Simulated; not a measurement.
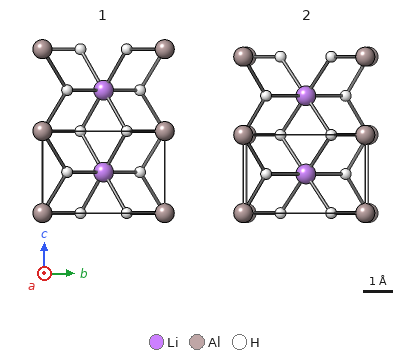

Two geometries of a crystal of LiAlH4 (built on the AlSbO4-65 type type), drawn at one scale. One is the start of a relaxation, the other its converged end. The picture is a ball-and-stick view of the cell of the calculation, repeated 1 × 1 × 2 with one cell outlined, seen along the a axis.

Method: DFT, PBEsol, plane waves, PAW. (plane-wave cutoff 420 eV; k-point mesh 6 × 6 × 8; occupations fermi dirac; smearing width 0.03 eV; no spin polarisation; cell and atoms relaxed; force threshold 0.01 eV/Å; at most 120 steps)

Which geometry has the lower energy?

Structure 2 is the relaxed one. The largest moves relative to the cell, 0.14 Å, are those of H atoms. Li and Al stay in place. Cell: a = b 4.306 → 4.301 Å (−0.1 %), c 2.885 → 2.753 Å (−4.6 %), γ 91.4° → 94.4°. Volume −5.1 %. Among the contacts that change: Al–H 1.870 → 1.676 Å, H–Li 1.837 → 2.005 Å, Al–H 1.905 → 1.793 Å, H–Li 1.838 → 1.857 Å. Bond angles that change, for instance: Li–H–Li 103.4° → 95.6°, H–Li–H 103.4° → 95.6°, H–Li–H 76.6° → 84.4°. The space group stays Cmmm (No. 65). The energy falls by 0.452 eV per cell of the calculation in 7 accepted moves (9 points after the start). Largest force component: 1.3 eV/Å at the start, 0.00068 eV/Å at the end. Pressure: −7.64 GPa at the start and −0.01 GPa at the end. The SCF was repeated twice at an unchanged geometry on a basis and grid sized afresh for the cell, which shifted the energy by 1.8 meV per cell of the calculation at most.

Time and hardware: the PBEsol relaxation behind this (6 atoms in its input) took 11 s of wall time on 2 threads of Arm Neoverse V1, with a peak memory of 0.34 GiB. Launch command: `dft run input.yaml --threads 2 --pin off --max-ram 2211MiB --backend cpu --events-out ev --progress --plain --runs-dir out`. The host was shared with other jobs. The program was a development build.
